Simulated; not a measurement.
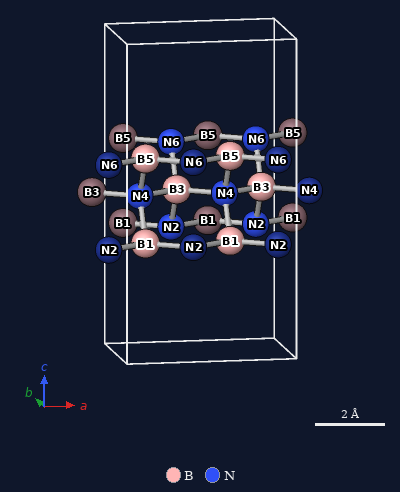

Fig. 1: The structure (ball-and-stick view of the 2 × 1 repeat of the cell, with the vacuum cut short, seen slightly off an axis; neighbours outside the cell are drawn fainter; atoms are numbered from 1 in the order of the input). An atom can appear more than once, as a periodic image.

# Single-point calculation, with input and output: BN

System: BN (slab, 6 atoms in the cell).
Method: DFT, LDA, all-electron LAPW, scalar-relativistic, no spin polarisation.

Figures and captions count atoms from 1; the log counts them from 0 in places.

### The input
```yaml
crystal:
  lattice:
    - [2.5318878315, 0.0, 0.0]
    - [0.0, 3.5806301097, 0.0]
    - [0.0, 0.0, 18.5319]
  atoms:
    - { symbol: B, position: [0.25, 0.125, 0.4316883905] }
    - { symbol: "N", position: [0.75, 0.875, 0.4316883905] }
    - { symbol: B, position: [0.75, 0.625, 0.5] }
    - { symbol: "N", position: [0.25, 0.375, 0.5] }
    - { symbol: B, position: [0.25, 0.125, 0.5683116095] }
    - { symbol: "N", position: [0.75, 0.875, 0.5683116095] }
kpoints:
  mp_grid: { grid: [10, 7, 1] }
scf:
  occupations: { method: fermi_dirac, width: 0.02 }
hamiltonian:
  xc: lda
  pseudopotentials: { kind: all_electron, lapw: { basis_error: 0.001 } }
output:
  forces: true
  stress: true
  eigenvalues: true
  populations: true
  dos: { projected: true, de: 0.2, e_range: [-14, 8] }
efield:
  axis: 3
  amplitude: 0
  dipole_correction: true
```

Launch command:
```bash
dft run input.yaml --threads 2 --pin off --max-ram 4096MiB --backend cpu --events-out ev --progress --plain --runs-dir out
```

### Output
```
B: projections on atomic orbitals take those of the free atom 1s2 2s2 2p1, of charge +0.00 (hamiltonian.pseudopotentials.projection_atoms)
N: projections on atomic orbitals take those of the free atom 1s2 2s2 2p3, of charge +0.00 (hamiltonian.pseudopotentials.projection_atoms)
LAPW: plane waves up to 10.931 Å⁻¹, error target 1.0e-3 eV per atom; small_component_spin mean_spin; B in spheres of 0.727 Å, 5 of its electrons in bands, Dirac shells []; N in spheres of 0.823 Å, 7 of its electrons in bands, Dirac shells [] (how accurate: hamiltonian.pseudopotentials.lapw.basis_error, Limitations)
Engine: dft, aarch64-unknown-linux-gnu
Pseudopotentials: kind: all_electron
Pseudopotential: B, LAPW, valence charge 5, lapw/all_electron/scalar/gaussian/B, Koelling and Harmon's equation, gaussian nucleus
Pseudopotential: N, LAPW, valence charge 7, lapw/all_electron/scalar/gaussian/N, Koelling and Harmon's equation, gaussian nucleus
Functional definition: SPW92
  exchange = slater_x
  correlation = pw_c
Crystal: 6 atoms, lattice volume = 168.006 Å³
Basis set: ecut = 455.2493388276975 eV, 3741 PW (Γ), exchange–correlation at level 2
Bands: 24, of which v1, the nominal top of the filled ones, is band 18 counted from 1 (17 counted from 0)
Symmetry: 2 space group operations
k-points: 24 of 70 (time reversal used)
Non-local potential: B, projectors of the file, none
Non-local potential: N, projectors of the file, none
Initial density: superposition of atomic densities (neutral atoms: chi_scale 0, normalization atom)
Initial wavefunctions: plane waves of lowest kinetic energy (no species holds an atomic orbital)
Functional: x = slater, c = lda
iter 1 solved again at ethr=4.03e-2 eV; its pass at ethr=1.00e-1 eV (dr2=1.45e1 eV) is discarded
SCF iter   1: F=—  HF=-6458.326701 eV  |F-HF|=—  |Δ(HF+E_count)|=         —  Δρ=8.38e-2  dr2=1.45e1  ethr=4.03e-2  p=0.000 e·Å  D=2.01e-14 V/Å  ΔV_dip=-0.00 eV  dr2_dipole=7.56e-10  V_vac-E_F(+/−)=8.74/8.74 eV  ⟨swp⟩=2.7  Hψ=4230  notcnv=0
efield: sawtooth ramp at fractional position 0.9500 (placed from the atoms, in the widest stretch of the axis that holds none; the zero of the levels goes with the place), width 0.1000; the density the first Hamiltonian is built on has a dipole p = 0.000 e·Å; the dipole correction subtracts the counter field D = 3.17e-15 V/Å, which shifts the + side's vacuum level by -0.00 eV against the − side's; the planar-averaged density in the ramp window peaks in size at 4.0e-7 e/Å³
preconditioner: auto → Resta (q_TF=auto, 2.111 Å⁻¹)  ε∞=1.8  [insulator: Δε(μ)=3.792 eV  Ē_g=15.953 eV  σ=0.020 eV  W_gap=1.00  n_scr=26 (ndim 8)  ℏωp=14.0 eV  f_vac=0.672  D(μ)=0.00/eV (n_scr^D=0)  ε∞_Penn≈1.8  vacuum switching on, ρ_ref=1.8e-2 e/Å³]
iter 2 solved again at ethr=3.74e-3 eV; its pass at ethr=4.02e-2 eV (dr2=1.35e0 eV) is discarded
SCF iter   2: F=—  HF=-6453.488547 eV  |F-HF|=—  |Δ(HF+E_count)|=    4.84e0  Δρ=3.22e-2  dr2=1.36e0  ethr=3.74e-3  p=-0.000 e·Å  D=-1.19e-5 V/Å  ΔV_dip=0.00 eV  dr2_dipole=5.95e-9  V_vac-E_F(+/−)=5.48/5.48 eV  ⟨swp⟩=2.6  Hψ=3120  notcnv=0  defer=5
preconditioner: auto → LDOS  [insulator: Δε(μ)=0.151 eV  Ē_g=13.411 eV  σ=0.020 eV  W_gap=0.64  n_scr=26 (ndim 8)  ℏωp=14.0 eV  f_vac=0.683  D(μ)=1.14/eV (n_scr^D=6)  ε∞_Penn≈2.1  β→1.0]
SCF iter   3: F=—  HF=-6452.840636 eV  |F-HF|=—  |Δ(HF+E_count)|=   6.48e-1  Δρ=8.81e-3  dr2=1.55e-1  ethr=3.74e-3  p=-0.000 e·Å  D=-3.73e-6 V/Å  ΔV_dip=0.00 eV  dr2_dipole=3.00e-10  V_vac-E_F(+/−)=5.64/5.64 eV  ⟨swp⟩=3.0  Hψ=1748  notcnv=0
SCF iter   4: F=—  HF=-6452.835752 eV  |F-HF|=—  |Δ(HF+E_count)|=         —  Δρ=6.00e-3  dr2=8.01e-2  ethr=4.29e-4  p=0.000 e·Å  D=9.19e-6 V/Å  ΔV_dip=-0.00 eV  dr2_dipole=1.88e-9  V_vac-E_F(+/−)=5.27/5.27 eV  ⟨swp⟩=3.9  Hψ=1883  notcnv=0  defer=1
the basis was enlarged: its passes take 102.7 KiB over the memory plan, 2 of 2 planned eigensolver slots
SCF iter   5: F=—  HF=-6452.805416 eV  |F-HF|=—  |Δ(HF+E_count)|=   3.03e-2  Δρ=1.26e-3  dr2=2.55e-3  ethr=2.23e-4  p=-0.000 e·Å  D=-1.77e-7 V/Å  ΔV_dip=0.00 eV  dr2_dipole=2.99e-12  V_vac-E_F(+/−)=5.30/5.30 eV  ⟨swp⟩=3.1  Hψ=1793  notcnv=0  defer=1
SCF iter   6: F=—  HF=-6452.805179 eV  |F-HF|=—  |Δ(HF+E_count)|=   2.36e-4  Δρ=3.89e-4  dr2=4.47e-4  ethr=7.09e-6  p=0.000 e·Å  D=1.65e-6 V/Å  ΔV_dip=-0.00 eV  dr2_dipole=6.88e-11  V_vac-E_F(+/−)=5.35/5.35 eV  ⟨swp⟩=3.3  Hψ=1836  notcnv=0
SCF iter   7: F=—  HF=-6452.805100 eV  |F-HF|=—  |Δ(HF+E_count)|=   7.96e-5  Δρ=1.12e-4  dr2=1.39e-5  ethr=1.24e-6  p=-0.000 e·Å  D=-5.51e-7 V/Å  ΔV_dip=0.00 eV  dr2_dipole=6.60e-12  V_vac-E_F(+/−)=5.34/5.34 eV  ⟨swp⟩=3.0  Hψ=1603  notcnv=0
SCF iter   8: F=—  HF=-6452.805110 eV  |F-HF|=—  |Δ(HF+E_count)|=   1.05e-5  Δρ=2.38e-5  dr2=4.06e-7  ethr=3.86e-8  p=0.000 e·Å  D=9.33e-7 V/Å  ΔV_dip=-0.00 eV  dr2_dipole=1.29e-11  V_vac-E_F(+/−)=5.34/5.34 eV  ⟨swp⟩=3.1  Hψ=1643  notcnv=0
SCF iter   9: F=-6452.805111 eV  HF=-6452.805111 eV  |F-HF|=3.35e-8  |Δ(HF+E_count)|=   8.97e-7  Δρ=2.59e-6  dr2=7.30e-9  ethr=1.13e-9  p=-0.000 e·Å  D=-1.33e-6 V/Å  ΔV_dip=0.00 eV  dr2_dipole=3.30e-11  V_vac-E_F(+/−)=5.34/5.34 eV  ⟨swp⟩=3.0  Hψ=1579  notcnv=0
SCF 1 converged in 9 iterations: F = -6452.805111 eV  dr2 = 7.30e-9
SCF converged after 9 iterations
Free energy (F): -6452.805111 eV
Harris-Foulkes:  -6452.805111 eV  (|F-HF|=3.35e-8)
Internal energy: -6452.805111 eV  (E = F + TS)
E sigma→0 (E₀):  -6452.805111 eV
Fermi energy:    -1.613752 eV
Dipole field:    D = -0.000001 V/Å  (p = -0.000001 e·Å, saw-weighted, corrected)
Work function:   Φ+ = 5.3366 eV   Φ− = 5.3366 eV
Levels:          The Fermi level and band energies are counted from a zero that moves with the ramp; work functions are not
--- Per-component energies (eV) ---
  E_band       = -3517.328538
  E_kinetic    = 6398.745046
  E_xc         = -841.585701
  E_efield     = 0.000000  (sawtooth field / dipole correction)
  E_electrostatic = -12009.964456  (all electrons and nuclei)
  E_smearing   = -0.000000  (= −TS)
  E_closure    = 0.000000  (closes the sum)
  E_atoms      = -6400.541031  (free atoms, spherical and without spin; not in F)
  Σ components = -6452.805111   (vs F -6452.805111, Δ=0.00e0)
  Basis errors (estimates in eV, not in F): energy 6.0e-4 per atom: plane waves 5.7e-4 (3.6e-4 summed), levels above the bands 1.3e-156, relativity 7.0e-9, radial functions 2.9e-5, core shells 0.0e0; eigenvalues (radial functions only) 2.0e-5; not estimated: angular momenta, meshes, grids; target (lapw.basis_error) 1.0e-3; muffin-tin radii B 0.727 Å, N 0.823 Å
--- Forces (eV/Å), atoms counted from 1 ---
  atom   1  B      0.00000000    -5.19392130     3.29171067
  atom   2  N      0.00000000     3.91195488    -2.03753510
  atom   3  B      0.00000000     0.70081132     0.00001958
  atom   4  N      0.00000000     1.86312632    -0.00001581
  atom   5  B      0.00000000    -5.19391079    -3.29166942
  atom   6  N      0.00000000     3.91193416     2.03751876
  max |Σ_I F_I| component: 2.87e-5 eV/Å
--- Stress (GPa, compression-positive) ---
       -5.745334       0.000000       0.000000
        0.000000      -8.733994      -0.000033
        0.000000      -0.000033      -3.028212
  P = ⅓ Tr σ = -5.8358 GPa (-58.358 kbar)
--- Band table (eV; the first three rows and the last of 24) ---
  k-point 0: bands = ["-374.8859", "-373.7804", "-373.7803", "-174.0836", "-174.0836", "-173.0804", "-21.5829", "-17.8772", "-16.5177", "-10.5431", "-9.1295", "-8.2199", "-7.3546", "-6.6136", "-4.0927", "-3.9906", "-2.6970", "-2.5592", "-0.7713", "1.4372", "2.9588", "3.5855", "4.0243", "5.1218"]
  k-point 1: bands = ["-374.8859", "-373.7804", "-373.7803", "-174.0836", "-174.0836", "-173.0804", "-21.4282", "-17.7918", "-16.9384", "-10.4802", "-9.8860", "-7.7122", "-6.8374", "-6.4763", "-3.9650", "-3.6616", "-3.2098", "-2.9523", "-0.3815", "1.0805", "3.1917", "3.7967", "4.2573", "5.3183"]
  k-point 2: bands = ["-374.8859", "-373.7804", "-373.7803", "-174.0836", "-174.0836", "-173.0804", "-20.9800", "-17.9028", "-17.5811", "-10.9949", "-10.2620", "-6.7856", "-6.2043", "-6.0849", "-3.9806", "-3.9065", "-3.5936", "-2.7876", "-0.2358", "0.4282", "3.8586", "4.4546", "4.9391", "5.8841"]
  k-point 23: bands = ["-374.8859", "-373.7804", "-373.7803", "-174.0836", "-174.0835", "-173.0803", "-18.0858", "-16.8659", "-15.5423", "-12.0838", "-12.0704", "-9.5999", "-8.2751", "-7.7249", "-6.6220", "-6.2123", "-3.1646", "-2.0093", "-0.5453", "0.6068", "6.7214", "7.4446", "7.5440", "8.3368"]
--- Löwdin populations: 6 sites ---
  site symbol       q [e]
     0      B      4.5088
     1      N      7.4228
     2      B      4.6537
     3      N      7.3012
     4      B      4.5088
     5      N      7.4228
  spilling = 0.005049 (of n_electrons = 36.000000)
```

### File dos.tsv
```
# E-E_F[eV]	g_bin_mean(E)[states/eV]	N(E)
# format = dft-dos/2
# fermi_ev = -1.613752
# fermi_mp_grid = 10 7 1
# fermi_mp_shift = 0 0 0
# g_bin_mean(E): the states in a bin one row spacing wide, centred on E, divided by that spacing. States that the method places at a single energy (under output.dos.method: tetrahedron, those of a tetrahedron whose four corners have one energy) are counted whole in the row whose bin holds that energy (on the edge of two bins, in the lower row). The sum of g_bin_mean over a run of rows, times the row spacing, is the number of states from half a spacing under the first of them to half a spacing over the last (a plain sum, not the trapezoid rule).
-14.000000	4.755259e-1	1.797395e1
-13.800000	0.000000e0	1.800000e1
-13.600000	0.000000e0	1.800000e1
-13.400000	0.000000e0	1.800000e1
-13.200000	0.000000e0	1.800000e1
-13.000000	0.000000e0	1.800000e1
-12.800000	0.000000e0	1.800000e1
-12.600000	0.000000e0	1.800000e1
-12.400000	0.000000e0	1.800000e1
-12.200000	0.000000e0	1.800000e1
-12.000000	0.000000e0	1.800000e1
-11.800000	0.000000e0	1.800000e1
-11.600000	0.000000e0	1.800000e1
-11.400000	0.000000e0	1.800000e1
-11.200000	0.000000e0	1.800000e1
-11.000000	0.000000e0	1.800000e1
-10.800000	0.000000e0	1.800000e1
-10.600000	0.000000e0	1.800000e1
-10.400000	3.362198e-1	1.802255e1
-10.200000	5.384416e-1	1.812257e1
-10.000000	9.890640e-1	1.827060e1
-9.800000	9.264037e-1	1.846255e1
-9.600000	1.054558e0	1.866003e1
-9.400000	1.398837e0	1.889155e1
-9.200000	1.777720e0	1.922403e1
-9.000000	1.770988e0	1.957109e1
-8.800000	2.263396e0	2.002547e1
-8.600000	2.488394e0	2.040561e1
-8.400000	3.285762e0	2.100205e1
-8.200000	1.519020e0	2.151609e1
-8.000000	2.222782e0	2.187332e1
-7.800000	1.424536e0	2.225066e1
-7.600000	1.182710e0	2.251283e1
-7.400000	1.242579e0	2.276209e1
-7.200000	8.923083e-1	2.298236e1
-7.000000	8.604432e-1	2.314914e1
-6.800000	9.638159e-1	2.332467e1
-6.600000	1.434858e0	2.354843e1
-6.400000	1.763143e0	2.389782e1
-6.200000	1.488083e0	2.422026e1
-6.000000	3.057096e0	2.460110e1
-5.800000	3.618649e0	2.533774e1
-5.600000	2.445635e0	2.598710e1
-5.400000	2.487055e0	2.643119e1
-5.200000	3.033952e0	2.697421e1
-5.000000	3.304461e0	2.763356e1
-4.800000	2.878287e0	2.828667e1
-4.600000	2.465539e0	2.876761e1
-4.400000	2.729695e0	2.928501e1
-4.200000	2.130937e0	2.980879e1
-4.000000	1.652794e0	3.016650e1
-3.800000	1.471907e0	3.046230e1
-3.600000	7.610746e-1	3.069623e1
-3.400000	7.585225e-1	3.084798e1
-3.200000	7.768661e-1	3.100104e1
-3.000000	9.376217e-1	3.116697e1
-2.800000	1.074903e0	3.137335e1
-2.600000	9.779217e-1	3.158141e1
-2.400000	9.507873e-1	3.176557e1
-2.200000	1.813238e0	3.204545e1
-2.000000	1.777374e0	3.237947e1
-1.800000	3.721174e0	3.294787e1
-1.600000	3.486036e0	3.372844e1
-1.400000	1.395548e0	3.413642e1
-1.200000	1.737160e0	3.449051e1
-1.000000	1.777512e0	3.482568e1
-0.800000	2.477866e0	3.527693e1
-0.600000	1.565106e0	3.564416e1
-0.400000	9.112172e-1	3.598674e1
-0.200000	0.000000e0	3.600000e1
0.000000	0.000000e0	3.600000e1
0.200000	0.000000e0	3.600000e1
0.400000	1.156089e-1	3.600291e1
0.600000	5.403004e-1	3.606364e1
0.800000	1.120001e0	3.621754e1
1.000000	3.952043e0	3.662824e1
1.200000	3.821927e0	3.770977e1
1.400000	4.501199e-1	3.800000e1
1.600000	0.000000e0	3.800000e1
1.800000	6.291126e-1	3.803095e1
2.000000	1.061453e0	3.822587e1
2.200000	3.245738e0	3.846126e1
2.400000	2.267140e0	3.926490e1
2.600000	1.303697e0	3.957828e1
2.800000	1.065637e0	3.981813e1
3.000000	4.272225e-1	3.998148e1
3.200000	0.000000e0	4.000000e1
3.400000	0.000000e0	4.000000e1
3.600000	0.000000e0	4.000000e1
3.800000	0.000000e0	4.000000e1
4.000000	0.000000e0	4.000000e1
4.200000	0.000000e0	4.000000e1
4.400000	0.000000e0	4.000000e1
4.600000	6.612030e-2	4.000061e1
4.800000	3.486492e-1	4.004211e1
5.000000	4.169007e-1	4.012525e1
5.200000	5.161424e-1	4.020916e1
5.400000	9.901399e-1	4.035953e1
5.600000	1.039765e0	4.057350e1
5.800000	1.241521e0	4.079155e1
6.000000	1.416544e0	4.106512e1
6.200000	1.404561e0	4.134693e1
6.400000	1.537430e0	4.163390e1
6.600000	1.715138e0	4.196658e1
6.800000	1.723133e0	4.230796e1
7.000000	2.075719e0	4.268481e1
7.200000	2.451509e0	4.313382e1
7.400000	2.949939e0	4.368561e1
7.600000	2.938497e0	4.429358e1
7.800000	2.179315e0	4.479558e1
8.000000	1.974951e0	4.519800e1
```

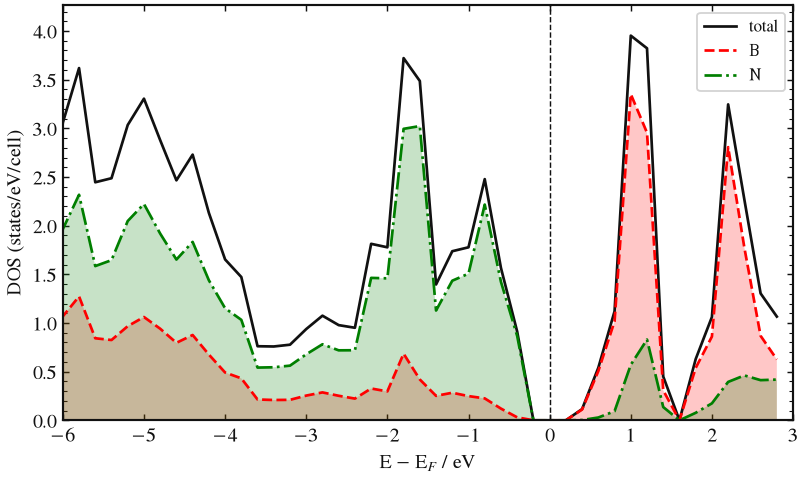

Fig. 2: Density of states (projected on atomic shells), with energies from the Fermi level. There is a gap of 0.70 eV on the k-point mesh.

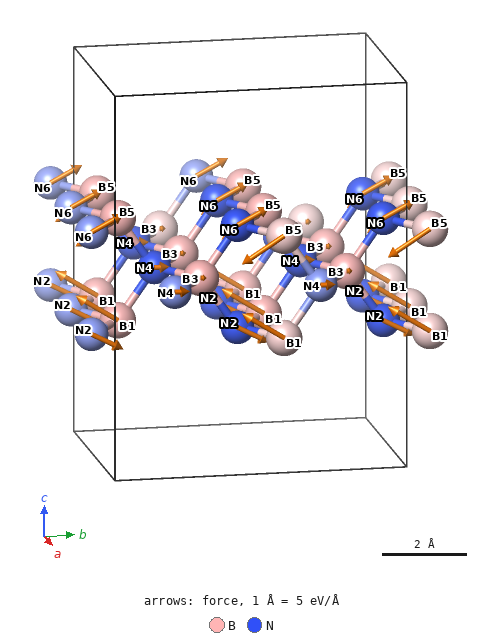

Fig. 3: Forces on the atoms as orange arrows (ball-and-stick view of the 2 × 2 repeat of the cell, with the vacuum cut short, seen slightly off an axis; neighbours outside the cell are drawn fainter; atoms are numbered from 1 in the order of the input). The largest act on B1, B5 (6.15 eV/Å); N2, N6 (4.41 eV/Å); N4 (1.86 eV/Å). The geometry is not a stationary point of this energy.

### Key numbers

| quantity | value |
| --- | --- |
| outcome | converged |
| electrons in bands | 36 |
| free energy | −6452.8051 eV |
| Fermi energy | −1.614 eV |
| electronic character | gap of 0.70 eV |
| largest force (length of the vector) | 6.149 eV/Å |
| hardware | 2 threads of Arm Neoverse V1, 24 GiB of memory available, shared host |
| wall time | 70 s (CPU time 2.3 min) |
| peak memory | 1.7 GiB |
